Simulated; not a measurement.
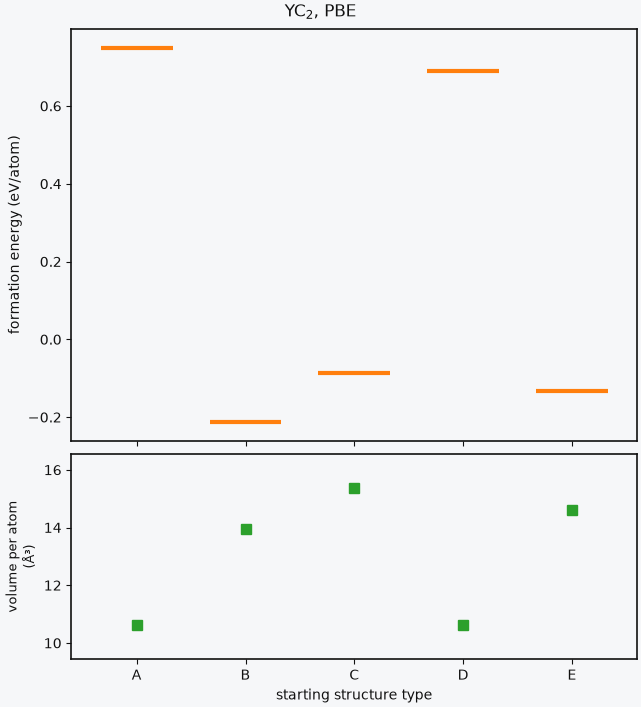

The plot gives the computed formation energy of each starting structure type, with the volume per atom below, for YC₂. The labels are replaced by letters. In alphabetical order the cases are: 2H molybdenite type; CaCl2 type; VNi2 type; cadmium chloride type; rutile type.

Method: a formula put on the sites of a structure type, uncorrected energy per atom over the elements' standard states (H N O F Cl as gases), plane-wave PAW DFT, cell and atoms relaxed at 0 K and 0 GPa, spin start parallel or as listed, metals to 4 meV/atom. Level: PBE, no spin polarisation.

- wave cutoff: 420 eV

The names give the starting types; a cell can relax into another structure.

Which letter stands for which starting structure type?

A: 2H molybdenite type (0.749 eV/atom); B: VNi2 type (−0.212 eV/atom); C: rutile type (−0.087 eV/atom); D: cadmium chloride type (0.690 eV/atom); E: CaCl2 type (−0.132 eV/atom).

Timing: 5 timed runs behind this (PBE cell relaxation; inputs of 3 to 6 atoms) needed 47 to 98 s of wall time each (median 60 s), on one thread of Arm Neoverse V2. The hosts were shared, and the program was a development build.
